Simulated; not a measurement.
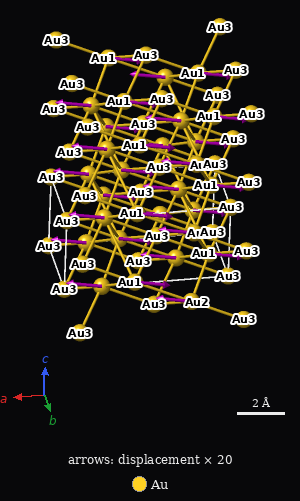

A relaxation of crystalline Au (built on the Te_12 type) (coarse preliminary run). The starting structure is drawn; purple arrows show the displacements (the part carried along by the change of the cell is left out), 20 times their true length.

Style: ball-and-stick. Shown: the conventional cell (2 times the calculation's cell), repeated 1 × 2 × 3 with one cell outlined, from a free direction. Lengths and directions refer to the drawn axes.

Case: Te type (C2/m, No. 12).

Method: DFT PBE, scalar-relativistic, plane waves, PAW. Settings: plane-wave cutoff 420 eV; k-point mesh 6 × 6 × 6; occupations gaussian; smearing width 0.1 eV; no spin polarisation; cell and atoms relaxed; force threshold 0.04 eV/Å; at most 70 steps.

Describe the change and its energy.

After 14 accepted moves (18 points after the start) the energy has fallen by 420 meV per atom. The largest force component goes from 1.5 to 0.0013 eV/Å. The pressure goes from 34.25 to −0.04 GPa. The line search rejected the trial steps at points 13, 15 of the run, counted from 0. The SCF was repeated twice at an unchanged geometry on a basis and grid sized afresh for the cell, which shifted the energy by 10.8 meV per atom at most. The largest moves relative to the cell, 0.081 Å, are those of Au1 and Au2. Au2 goes along [1 0 1]. The volume changes by +10.5 %, with a 7.203 → 9.071 Å (+25.9 %), b 4.034 → 4.190 Å (+3.9 %), c 3.368 → 2.991 Å (−11.2 %), β 91.9° → 108.1°. Among the contacts that change: Au1–Au1 3.368 → 2.991 Å, Au1–Au2 2.584 → 2.933 Å, Au1–Au3 2.545 → 2.875 Å, Au1–Au3 (another image) 3.264 → 2.962 Å. Among the angles between lasting bonds that change: Au1–Au3–Au2 74.5° → 61.3°, Au1–Au3–Au1 105.5° → 118.7°, Au1–Au3–Au1 99.7° → 91.1°. The space group, which depends on the tolerance, stays C2/m (No. 12).

Run time: the PBE cell relaxation behind this (3 atoms in its input) needed 66 s (wall time) on one thread (processor not recorded). The program was a development build.
